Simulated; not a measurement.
# Geometry relaxation of Sn

Sn (P6/mmm, 3 atoms in the cell), computed with DFT, PBE, PAW with the program's default frozen-core files, scalar-relativistic, no spin polarisation.

The structure was built on a prototype by a generator; it need not be a known phase. Its volume is 0.81 times that of the source entry. It belongs to a series of runs on one base structure; here: omega relaxed under pressure, PAW files. Figures and captions count atoms from 1; the log counts them from 0 in places.

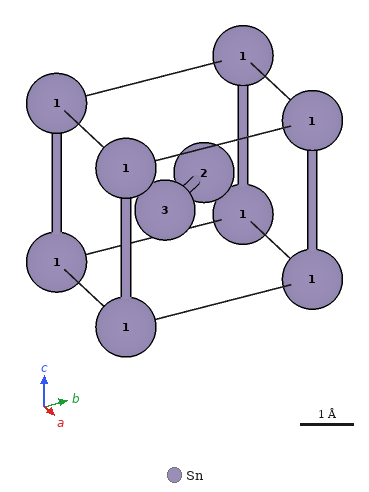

The input geometry (ball-and-stick view of the cell of the calculation, seen slightly off an axis; atoms are numbered from 1 in the order of the input).

**Key numbers**

```tsv
quantity	value
outcome	converged
space group (tolerance 0.01 Å)	P6/mmm (191)
electrons treated	42
free energy	−18071.7904 eV
Fermi energy	13.935 eV
pressure	15.99 GPa
final volume	67.86 Å³
largest force (length of the vector) at the end	under 0.001 eV/Å
final cell	a = 5.065 Å, b = 5.065 Å, c = 3.054 Å, α = 90.00°, β = 90.00°, γ = 120.00°
hardware	1 thread of Intel Xeon (Granite Rapids), 64 GiB of memory available, shared host
wall time	11 s
peak memory	0.43 GiB
```

**Notes**

The cell was relaxed to the target pressure of the input; what is minimised is then the enthalpy E + pV.

**Input file**
```yaml
crystal:
  lattice:
    - [5.0066856481, 0.0, 0.0]
    - [-2.5033428241, 4.33591696, 0.0]
    - [0.0, 0.0, 3.1041451018]
  atoms:
    - { symbol: Sn, position: [0.0, 0.0, 0.0] }
    - { symbol: Sn, position: [0.3333333333, 0.6666666667, 0.5] }
    - { symbol: Sn, position: [0.6666666667, 0.3333333333, 0.5] }
kpoints:
  mp_grid: { grid: [7, 7, 10] }
scf:
  occupations: { method: fermi_dirac, width: 0.1 }
hamiltonian:
  xc: pbe
  pseudopotentials: { kind: paw }
output:
  forces: true
  stress: true
  eigenvalues: true
relax:
  f_tol: 0.005
  max_steps: 40
  cell: { p_target: 16.0, stress_tol: 0.03 }
```

Command:
```bash
dft run input.yaml --threads 1 --pin off --max-ram 3584MiB --backend cpu --events-out ev --progress --plain --runs-dir out
```

**Log**
```
Engine: dft, x86_64-unknown-linux-gnu
Pseudopotentials: kind: paw
Pseudopotential: Sn, paw, valence charge 14, recommended cutoff 420 eV (normal), Sn.paw
Functional definition: PBE
  parameter kappa = 0.804
  parameter beta = 0.06672455060314922
  exchange = pbe_x(kappa = kappa, mu = beta*pi^2/3)
  correlation = pbe_c(beta = beta)
Crystal: 3 atoms, lattice volume = 67.387 Å³
Basis set: ecut = 420 eV, 1337 PW (Γ), exchange–correlation on 72×72×48 points (8 copies of the dense FFT grid, shifted against one another)
Bands: 26, of which v1, the nominal top of the filled ones, is band 21 counted from 1 (20 counted from 0)
Symmetry: 24 space group operations
Space group: P6/mmm (ITA 191), of the structure as read, at distance tolerance 4.1e-5 Å
k-points: 48 of 490
Non-local potential: Sn, projectors of the file, l = 0: 2, l = 1: 2, l = 2: 2, l = 3: 2
PAW form: soft (Blöchl's): semilocal exchange-correlation on the pseudo side does not see the compensation charge
PAW one-centre angular grid: Sn, 590 points (default); XC on 64 Gauss nodes
Initial density: superposition of atomic densities (neutral atoms: chi_scale 0, normalization atom), corrected by the library's trained network
Initial wavefunctions: pseudopotential atomic-orbital guess
Functional: x = pbe(κ = 0.804, μ = 0.2195149727645171), c = pbe(β = 0.06672455060314922)
SCF iter   1: F=—  HF=-18071.729804 eV  |F-HF|=—  |Δ(HF+E_count)|=         —  Δρ=1.41e-3  dr2=7.63e-4  ethr=1.77e-3  ⟨swp⟩=6.6  Hψ=5762  notcnv=0
preconditioner: auto → Kerker (q_TF=auto, 2.522 Å⁻¹)  [metal: Δε(μ)=0.052 eV  Ē_g=20.265 eV  σ=0.100 eV  W_gap=0.13  n_scr=26 (ndim 8)  ℏωp=29.3 eV  f_vac=0.000  D(μ)=1.44/eV (n_scr^D=6)]
SCF iter   2: F=—  HF=-18071.727540 eV  |F-HF|=—  |Δ(HF+E_count)|=   2.26e-3  Δρ=7.71e-4  dr2=2.42e-4  ethr=1.82e-6  ⟨swp⟩=2.3  Hψ=2623  notcnv=0
SCF iter   3: F=—  HF=-18071.727618 eV  |F-HF|=—  |Δ(HF+E_count)|=   7.82e-5  Δρ=4.43e-4  dr2=8.54e-5  ethr=5.77e-7  ⟨swp⟩=2.0  Hψ=2213  notcnv=0
SCF iter   4: F=—  HF=-18071.727664 eV  |F-HF|=—  |Δ(HF+E_count)|=   4.68e-5  Δρ=9.46e-5  dr2=4.54e-6  ethr=2.03e-7  ⟨swp⟩=2.8  Hψ=2112  notcnv=0
SCF iter   5: F=—  HF=-18071.727662 eV  |F-HF|=—  |Δ(HF+E_count)|=   2.00e-6  Δρ=3.22e-5  dr2=5.33e-7  ethr=1.08e-8  ⟨swp⟩=2.0  Hψ=2240  notcnv=0
SCF iter   6: F=-18071.727662 eV  HF=-18071.727662 eV  |F-HF|=4.69e-8  |Δ(HF+E_count)|=   1.82e-7  Δρ=8.71e-6  dr2=4.65e-8  ethr=2.38e-10  ⟨swp⟩=6.0  Hψ=5676  notcnv=0
SCF 1 converged in 6 iterations: F = -18071.727662 eV  dr2 = 4.65e-8
  greatest PAW one-centre occupation: 0.991 electrons in one spin orbital (limit 2), on the Sn atom at site 0 (counted from 0), in its partial waves of l = 2
relax step   1: F+E_penalty+E_count = -18071.72766221 eV  Δ(F+E_penalty+E_count) = +0.000e0 eV  max|allowed force component| = 2.698e-17 eV/Å  Δτ_max = 0.0000 Å  P = +17.024 GPa  Ω = 67.387 Å³  (6 SCF iters, dr2 threshold 1.00e-7 eV, accepted)
Crystal: 3 atoms, lattice volume = 68.677 Å³
Basis set: ecut = 420 eV, 1325 PW (Γ), exchange–correlation on 72×72×48 points (8 copies of the dense FFT grid, shifted against one another)
Initial density: handed on by an earlier stage of this run
Initial wavefunctions: those handed on with the density
iter 1 solved again at ethr=2.52e-6 eV; its pass at ethr=3.10e-3 eV (dr2=1.06e-3 eV) is discarded
SCF iter   1: F=—  HF=-18071.865465 eV  |F-HF|=—  |Δ(HF+E_count)|=         —  Δρ=1.23e-3  dr2=1.30e-3  ethr=2.52e-6  ⟨swp⟩=2.2  Hψ=7887  notcnv=0
preconditioner: auto → Kerker (q_TF=auto, 2.514 Å⁻¹)  [metal: Δε(μ)=0.051 eV  Ē_g=20.199 eV  σ=0.100 eV  W_gap=0.13  n_scr=26 (ndim 8)  ℏωp=29.0 eV  f_vac=0.000  D(μ)=1.40/eV (n_scr^D=6)]
SCF iter   2: F=—  HF=-18071.865278 eV  |F-HF|=—  |Δ(HF+E_count)|=   1.87e-4  Δρ=8.21e-4  dr2=5.93e-4  ethr=2.52e-6  ⟨swp⟩=1.0  Hψ=1249  notcnv=0
SCF iter   3: F=—  HF=-18071.865108 eV  |F-HF|=—  |Δ(HF+E_count)|=   1.70e-4  Δρ=6.09e-5  dr2=1.62e-6  ethr=1.41e-6  ⟨swp⟩=2.0  Hψ=1533  notcnv=0
SCF iter   4: F=—  HF=-18071.865110 eV  |F-HF|=—  |Δ(HF+E_count)|=   2.06e-6  Δρ=1.91e-5  dr2=1.63e-7  ethr=7.14e-10  ⟨swp⟩=7.1  Hψ=6199  notcnv=0
SCF iter   5: F=-18071.865110 eV  HF=-18071.865110 eV  |F-HF|=3.96e-9  |Δ(HF+E_count)|=   7.82e-8  Δρ=4.47e-6  dr2=9.08e-9  ethr=3.88e-10  ⟨swp⟩=2.7  Hψ=4718  notcnv=0
SCF 2 converged in 5 iterations: F = -18071.865110 eV  dr2 = 9.08e-9
relax step   2: F+E_penalty+E_count = -18071.86510993 eV  Δ(F+E_penalty+E_count) = -1.374e-1 eV  max|allowed force component| = 4.626e-18 eV/Å  Δτ_max = 0.0000 Å  P = +14.588 GPa  Ω = 68.677 Å³  energy of the carried Pulay correction = -5.455e-4 eV  (5 SCF iters, dr2 threshold 3.00e-7 eV, accepted)
Crystal: 3 atoms, lattice volume = 67.820 Å³
Basis set: ecut = 420 eV, 1301 PW (Γ), exchange–correlation on 72×72×48 points (8 copies of the dense FFT grid, shifted against one another)
iter 1 solved again at ethr=2.95e-7 eV; its pass at ethr=3.10e-3 eV (dr2=1.24e-4 eV) is discarded
SCF iter   1: F=—  HF=-18071.786249 eV  |F-HF|=—  |Δ(HF+E_count)|=         —  Δρ=3.74e-4  dr2=1.07e-4  ethr=2.95e-7  ⟨swp⟩=2.9  Hψ=7767  notcnv=0
preconditioner: auto → Kerker (q_TF=auto, 2.519 Å⁻¹)  [metal: Δε(μ)=0.053 eV  Ē_g=20.239 eV  σ=0.100 eV  W_gap=0.13  n_scr=26 (ndim 8)  ℏωp=29.2 eV  f_vac=0.000  D(μ)=1.43/eV (n_scr^D=6)]
SCF iter   2: F=—  HF=-18071.786236 eV  |F-HF|=—  |Δ(HF+E_count)|=   1.34e-5  Δρ=2.48e-4  dr2=4.75e-5  ethr=2.54e-7  ⟨swp⟩=1.1  Hψ=1251  notcnv=0
SCF iter   3: F=-18071.786224 eV  HF=-18071.786224 eV  |F-HF|=2.10e-8  |Δ(HF+E_count)|=   1.18e-5  Δρ=1.97e-5  dr2=2.30e-7  ethr=7.14e-10  ⟨swp⟩=5.6  Hψ=6473  notcnv=0
SCF 3 converged in 3 iterations: F = -18071.786224 eV  dr2 = 2.30e-7
relax step   3: F+E_penalty+E_count = -18071.78622392 eV  Δ(F+E_penalty+E_count) = +7.889e-2 eV  max|allowed force component| = 1.195e-17 eV/Å  Δτ_max = 0.0000 Å  P = +16.047 GPa  Ω = 67.820 Å³  energy of the carried Pulay correction = -2.146e-4 eV  (3 SCF iters, dr2 threshold 3.00e-7 eV, accepted)
Crystal: 3 atoms, lattice volume = 67.858 Å³
iter 1 solved again at ethr=2.80e-9 eV; its pass at ethr=3.10e-3 eV (dr2=1.18e-6 eV) is discarded
SCF iter   1: F=—  HF=-18071.790115 eV  |F-HF|=—  |Δ(HF+E_count)|=         —  Δρ=5.69e-5  dr2=2.63e-6  ethr=2.80e-9  ⟨swp⟩=3.0  Hψ=6877  notcnv=0
preconditioner: auto → Kerker (q_TF=auto, 2.519 Å⁻¹)  [metal: Δε(μ)=0.069 eV  Ē_g=20.240 eV  σ=0.100 eV  W_gap=0.17  n_scr=26 (ndim 8)  ℏωp=29.2 eV  f_vac=0.000  D(μ)=1.44/eV (n_scr^D=6)]
SCF iter   2: F=—  HF=-18071.790115 eV  |F-HF|=—  |Δ(HF+E_count)|=   1.94e-7  Δρ=3.80e-5  dr2=1.20e-6  ethr=2.80e-9  ⟨swp⟩=1.1  Hψ=1252  notcnv=0
SCF iter   3: F=-18071.790114 eV  HF=-18071.790114 eV  |F-HF|=1.26e-9  |Δ(HF+E_count)|=   2.79e-7  Δρ=3.57e-6  dr2=7.16e-9  ethr=1.24e-10  ⟨swp⟩=4.6  Hψ=5830  notcnv=0
SCF 4 converged in 3 iterations: F = -18071.790114 eV  dr2 = 7.16e-9
relax step   4: F+E_penalty+E_count = -18071.79011446 eV  Δ(F+E_penalty+E_count) = -3.891e-3 eV  max|allowed force component| = 1.503e-17 eV/Å  Δτ_max = 0.0000 Å  P = +15.988 GPa  Ω = 67.858 Å³  energy of the carried Pulay correction = -2.261e-4 eV  (3 SCF iters, dr2 threshold 5.19e-8 eV, accepted)
Initial wavefunctions: pseudopotential atomic-orbital guess (no wavefunctions were taken with the density)
iter 1 solved again at ethr=2.77e-7 eV; its pass at ethr=3.10e-3 eV (dr2=1.17e-4 eV) is discarded
SCF iter   1: F=—  HF=-18071.790353 eV  |F-HF|=—  |Δ(HF+E_count)|=         —  Δρ=2.23e-5  dr2=5.47e-8  ethr=2.77e-7  ⟨swp⟩=2.8  Hψ=8583  notcnv=0
eigensolver tolerance schedule: the retry pair's looser diagonalisation over-reported the residual by 2130.00 of it (diagonalisation noise at 0.24 of the residual, at the tolerance the schedule requests for it); recorded, not acted on — ethr = c·dr2/N_el stays at c = 1.0e-1
preconditioner: auto → Kerker (q_TF=auto, 2.519 Å⁻¹)  [metal: Δε(μ)=0.069 eV  Ē_g=20.239 eV  σ=0.100 eV  W_gap=0.17  n_scr=26 (ndim 8)  ℏωp=29.2 eV  f_vac=0.000  D(μ)=1.44/eV (n_scr^D=6)]
SCF iter   2: F=—  HF=-18071.790354 eV  |F-HF|=—  |Δ(HF+E_count)|=   1.18e-6  Δρ=1.22e-5  dr2=1.82e-8  ethr=1.30e-10  ⟨swp⟩=2.7  Hψ=2382  notcnv=0
SCF iter   3: F=—  HF=-18071.790354 eV  |F-HF|=—  |Δ(HF+E_count)|=   5.31e-8  Δρ=1.55e-6  dr2=6.40e-10  ethr=4.34e-11  ⟨swp⟩=2.3  Hψ=2225  notcnv=0
SCF iter   4: F=—  HF=-18071.790354 eV  |F-HF|=—  |Δ(HF+E_count)|=  4.95e-10  Δρ=3.46e-7  dr2=7.48e-11  ethr=1.52e-12  ⟨swp⟩=2.3  Hψ=2313  notcnv=0
SCF iter   5: F=-18071.790354 eV  HF=-18071.790354 eV  |F-HF|=0.00e0  |Δ(HF+E_count)|=  1.09e-11  Δρ=5.34e-8  dr2=2.64e-12  ethr=1.00e-12  ⟨swp⟩=7.1  Hψ=5930  notcnv=0
SCF 5 converged in 5 iterations: F = -18071.790354 eV  dr2 = 2.64e-12
relax step   5: F+E_penalty+E_count = -18071.79035418 eV  Δ(F+E_penalty+E_count) = -2.397e-4 eV  max|allowed force component| = 1.542e-17 eV/Å  Δτ_max = 0.0000 Å  P = +15.988 GPa  Ω = 67.858 Å³  stress off target by 2.93e-2 GPa  SCF on the basis re-selected at this cell (its energy is not comparable with the rows above)  (5 SCF iters)
```

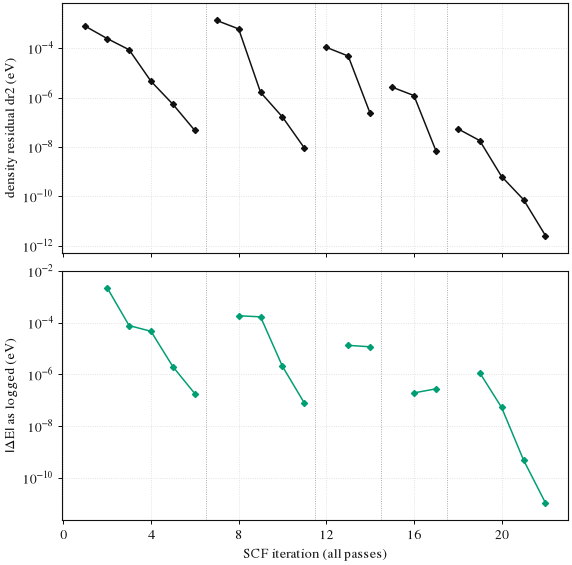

Convergence of the self-consistent field: density residual dr2 and size of the energy change against the SCF iteration. The dotted lines part the SCF passes of the relaxation: geometry steps, rejected trials and re-solves on a re-selected basis. The 5 passes take 3 to 6 iterations each, 22 in all.

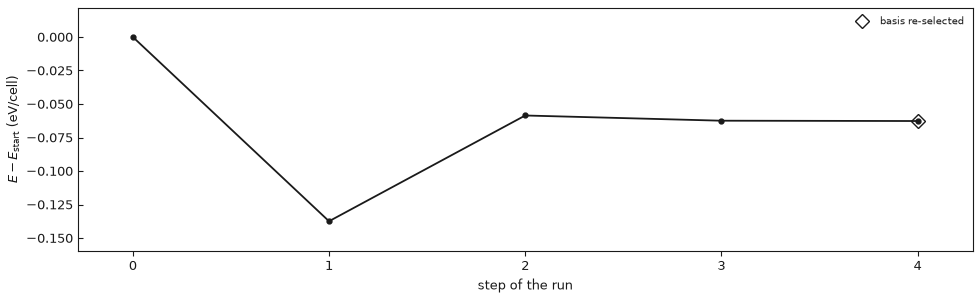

Progress of the relaxation, step by step (the first geometry is step 0 here and step 1 in the log).

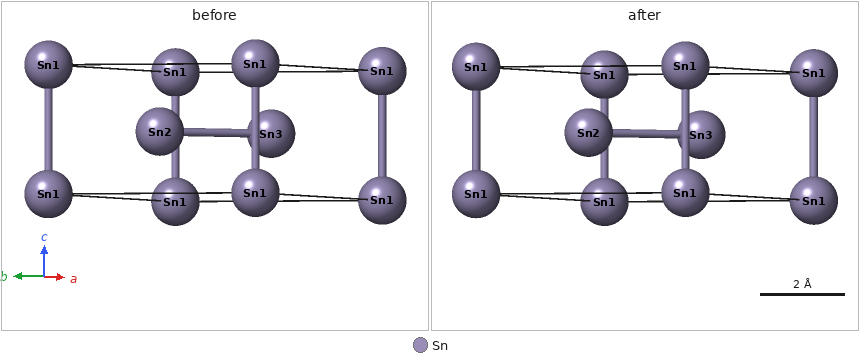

Before (left) and after (right) the relaxation, at one scale (ball-and-stick view of the cell of the calculation, seen at an oblique angle). No atom moves by more than 0.005 Å relative to the cell. The volume changes by +0.7 %, with a = b 5.007 → 5.065 Å (+1.2 %), c 3.104 → 3.054 Å (−1.6 %). Among the contacts that change: Sn1–Sn1 3.104 → 3.054 Å, Sn2–Sn3 2.891 → 2.924 Å. The space group stays P6/mmm (No. 191). The energy falls by 62.5 meV per cell of the calculation in 3 geometry steps. All forces vanish by symmetry, so only the cell relaxes. The pressure goes from 17.02 to 15.99 GPa. A last SCF at the same geometry on a re-selected plane-wave basis shifts the energy by −0.2 meV per cell of the calculation. (Atoms are counted from 1 in the order of the input.)

```
basis re-selected at this cell: Δ(F+E_penalty+E_count) = -2.397e-4 eV, ΔP = -0.001 GPa vs the last step (what re-selecting the basis moved, of the pressure what is left beyond the Pulay correction that the steps carried, after the strain that the cell walked since its last selection, with what the two solves' SCF thresholds leave and, on support functions, any second-order correction that the steps lacked; it is no measure of the basis error at this ecutwfc). This SCF's stress stands 2.93e-2 GPa from its target on what of the cell is left free (relax.cell.stress_tol is 3.00e-2 GPa) and its largest allowed force component is 1.54e-17 eV/Å (relax.f_tol is 5.00e-3 eV/Å): within both
SCF converged after 5 iterations
Free energy (F): -18071.790354 eV
Harris-Foulkes:  -18071.790354 eV  (|F-HF|=0.00e0)
Internal energy: -18071.743281 eV  (E = F + TS)
E sigma→0 (E₀):  -18071.766818 eV
Entropy (-TS):   -0.047073 eV (-15.691 meV/atom)
Fermi energy:    13.935468 eV
--- Per-component energies (eV) ---
  E_band       = -127.371701
  E_kinetic    = 567.342663
  E_local      = -2090.724919  (includes V_loc(G=0)·N_el)
  E_nonlocal   = -96.905776
  E_hartree    = 1424.828395
  E_xc         = -1152.428174
  E_vxc        = -294.310925  (∫ρ·V_xc dr)
  E_paw        = -12407.035949  (= ΣΔE_a)
  E_vpaw       = -1062.429487  (= ΣTr[D̂ρ^β])
  E_aug_tail   = -0.000001  (compensation charges beyond the density's cutoff)
  E_ewald      = -4316.819521
  E_smearing   = -0.047073  (= −TS)
  E_closure    = 0.000000  (closes the sum)
  Σ components = -18071.790354   (vs F -18071.790354, Δ=0.00e0)
--- Forces (eV/Å), atoms counted from 1 ---
  atom   1  Sn    -0.00000000     0.00000000     0.00000000
  atom   2  Sn    -0.00000000    -0.00000000     0.00000000
  atom   3  Sn     0.00000000     0.00000000     0.00000000
  max |Σ_I F_I| component: 2.31e-18 eV/Å
--- Stress (GPa, compression-positive) ---
       15.996424       0.000000       0.000000
        0.000000      15.996424       0.000000
        0.000000       0.000000      15.970683
  P = ⅓ Tr σ = 15.9878 GPa (159.878 kbar)
--- Band table (eV; the first three rows and the last of 48) ---
  k-point 0: bands = ["-8.0519", "-7.9493", "-7.8597", "-7.8597", "-7.8089", "-7.8089", "-7.8020", "-7.7795", "-7.7795", "-7.6950", "-7.6950", "-7.6846", "-7.6846", "-7.5627", "-7.5627", "1.2581", "8.3217", "8.6230", "10.5947", "10.5947", "10.7089", "10.7089", "17.3979", "21.1926", "23.6404", "23.6404"]
  k-point 1: bands = ["-8.0180", "-7.9198", "-7.8652", "-7.8652", "-7.8138", "-7.8138", "-7.8039", "-7.8039", "-7.7674", "-7.6953", "-7.6953", "-7.6722", "-7.6722", "-7.5725", "-7.5725", "1.4301", "8.4509", "8.7794", "10.7547", "10.7547", "10.8928", "10.8928", "15.6246", "22.3265", "22.4671", "23.1320"]
  k-point 2: bands = ["-7.9283", "-7.8882", "-7.8882", "-7.8536", "-7.8536", "-7.8432", "-7.8180", "-7.8180", "-7.6955", "-7.6955", "-7.6764", "-7.6585", "-7.6585", "-7.5933", "-7.5933", "1.9480", "8.8030", "9.2558", "11.2171", "11.2171", "11.4372", "11.4372", "13.0492", "19.6589", "19.7960", "21.2009"]
  k-point 47: bands = ["-7.9561", "-7.9203", "-7.8945", "-7.8891", "-7.8633", "-7.8468", "-7.8005", "-7.7749", "-7.7721", "-7.7165", "-7.6736", "-7.6231", "-7.5250", "-7.4894", "-7.4675", "7.0597", "8.0135", "8.0244", "8.9551", "9.5026", "10.0949", "15.0642", "16.1826", "16.3132", "17.1711", "18.0887"]
--- Relaxed structure (4 steps of the walk, 4 accepted, 1 SCFs on fresh bases) ---
  F+E_penalty+E_count = -18071.79035418 eV   max|allowed force component| = 1.542e-17 eV/Å   (the final SCF, on the basis selected at the relaxed cell)
  cell:  # Å, volume = 67.8584 Å³
    - [5.065133025769598, 2.920437189499296e-11, 0.0]
    - [-2.532566512910091, 4.38653387384941, 0.0]
    - [0.0, 0.0, 3.0541577442201673]
  atoms:
    - { symbol: Sn, position: [-8.31920861557398e-35, -2.961203611786457e-35, 0.0] }
    - { symbol: Sn, position: [0.3333333333333333, 0.6666666666666666, 0.5] }
    - { symbol: Sn, position: [0.6666666666666665, 0.33333333333333326, 0.5] }
```

**Trajectory as extended XYZ (Å, eV, eV/Å), 5 frames, from step=1 to step=5**
```
3
Lattice="5.0067 0.0000 0.0000 -2.5033 4.3359 0.0000 0.0000 0.0000 3.1041" Properties=species:S:1:pos:R:3:forces:R:3 step=1 energy=-18071.72766 pressure_GPa=17.02
Sn    0.0000    0.0000    0.0000    0.0000   0.0000   0.0000
Sn    0.0000    2.8906    1.5521    0.0000   0.0000   0.0000
Sn    2.5033    1.4453    1.5521    0.0000   0.0000   0.0000
3
Lattice="5.1061 0.0000 0.0000 -2.5531 4.4220 0.0000 0.0000 0.0000 3.0416" Properties=species:S:1:pos:R:3:forces:R:3 step=2 energy=-18071.86511 pressure_GPa=14.59
Sn    0.0000    0.0000    0.0000    0.0000   0.0000   0.0000
Sn    0.0000    2.9480    1.5208    0.0000   0.0000   0.0000
Sn    2.5531    1.4740    1.5208    0.0000   0.0000   0.0000
3
Lattice="5.0664 0.0000 0.0000 -2.5332 4.3876 0.0000 0.0000 0.0000 3.0509" Properties=species:S:1:pos:R:3:forces:R:3 step=3 energy=-18071.78622 pressure_GPa=16.05
Sn    0.0000    0.0000    0.0000    0.0000   0.0000   0.0000
Sn    0.0000    2.9251    1.5254    0.0000   0.0000   0.0000
Sn    2.5332    1.4625    1.5254    0.0000   0.0000   0.0000
3
Lattice="5.0651 0.0000 0.0000 -2.5326 4.3865 0.0000 0.0000 0.0000 3.0542" Properties=species:S:1:pos:R:3:forces:R:3 step=4 energy=-18071.79011 pressure_GPa=15.99
Sn    0.0000    0.0000    0.0000    0.0000   0.0000   0.0000
Sn    0.0000    2.9244    1.5271    0.0000   0.0000   0.0000
Sn    2.5326    1.4622    1.5271    0.0000   0.0000   0.0000
3
Lattice="5.0651 0.0000 0.0000 -2.5326 4.3865 0.0000 0.0000 0.0000 3.0542" Properties=species:S:1:pos:R:3:forces:R:3 step=5 energy=-18071.79035 pressure_GPa=15.99
Sn    0.0000    0.0000    0.0000    0.0000   0.0000   0.0000
Sn    0.0000    2.9244    1.5271    0.0000   0.0000   0.0000
Sn    2.5326    1.4622    1.5271    0.0000   0.0000   0.0000
```
